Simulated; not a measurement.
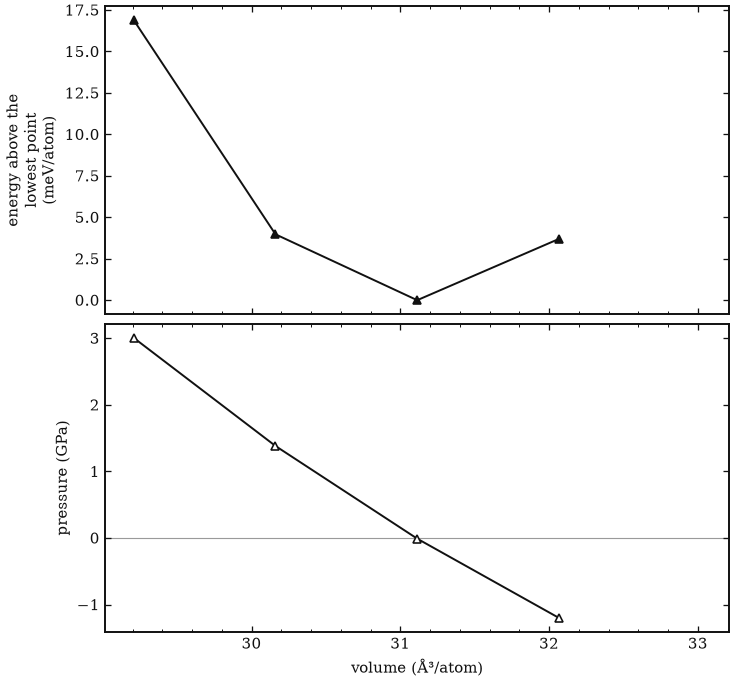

The picture above shows the energy above the lowest point and pressure against volume for Se, space group Fd-3m (No. 227) (one of a set of cubic test structures, which need not be the stable phase).

Computed with a development build: equation of state of a cubic crystal from periodic Kohn-Sham density functional theory without spin, third-order Birch-Murnaghan fit to the free energies; pressure of the converged LAPW basis. Level: r2SCAN.

- structure type: diamond
- atoms in cell: 2
- space group number: 227
- lattice centring: face-centred primitive
- k mesh: 9×9×9
- occupation method: Fermi–Dirac
- occupation width: 0.1 eV
- datasets: all-electron LAPW
- density tolerance: 1e−09 eV
- bands: 29
- nucleus: point
- search for lower states: default

The point at volume 33.02 Å³/atom is left out of the plot. What does the calculation give there?

```csv
volume (Å³/atom),energy above the lowest point (meV/atom),pressure (GPa)
33.02,13.9,-2.217
```

Limits of the calculation: cubic model structure, not the ambient form; modest k-mesh, values are not fully converged in k.
